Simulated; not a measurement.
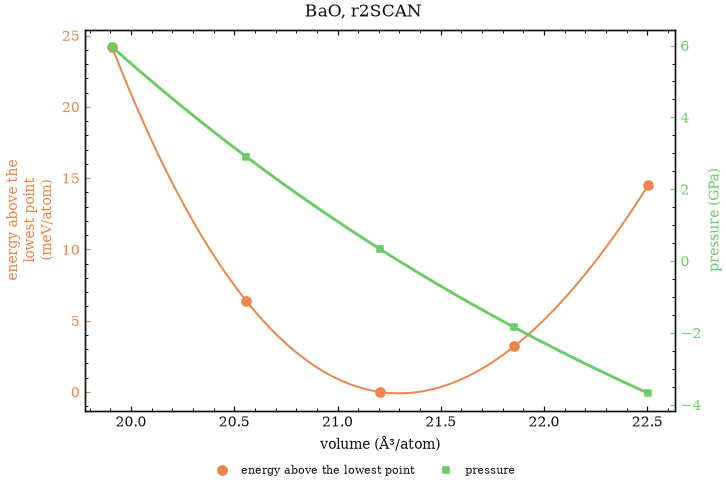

The plot gives the computed energy above the lowest point and pressure against volume for BaO, space group Fm-3m (No. 225) (one of a set of cubic test structures, which need not be the stable phase).

Method: equation of state of a cubic crystal from periodic Kohn-Sham density functional theory without spin, third-order Birch-Murnaghan fit to the free energies; pressure corrected for the finite basis (development build). Level: r2SCAN.

- structure type: rock salt
- atoms in cell: 2
- space group number: 225
- lattice centring: face-centred primitive
- k mesh: 11×11×11
- occupation method: Fermi–Dirac
- occupation width: 0.1 eV
- wave cutoff: 500 eV
- datasets: soft-1 PAW
- density tolerance: 1e−07 eV
- bands: 12
- density cutoff ratio: 4
- search for lower states: default

Q: What equilibrium volume and bulk modulus follow from the curve?

A: A third-order Birch–Murnaghan fit gives V0 = 21.30 Å³/atom, B0 = 75.8 GPa and B′ = 4.6.

Q: What does the pressure do across the range?

A: It falls from 5.962 GPa at volume 19.91 Å³/atom to −3.684 GPa at 22.50 Å³/atom, and changes sign near 21.30 Å³/atom.

The computed values:

```csv
volume (Å³/atom),energy above the lowest point (meV/atom),pressure (GPa)
19.91,24.2,5.962
20.56,6.4,2.907
21.21,0.0,0.330
21.86,3.2,-1.847
22.50,14.5,-3.684
```
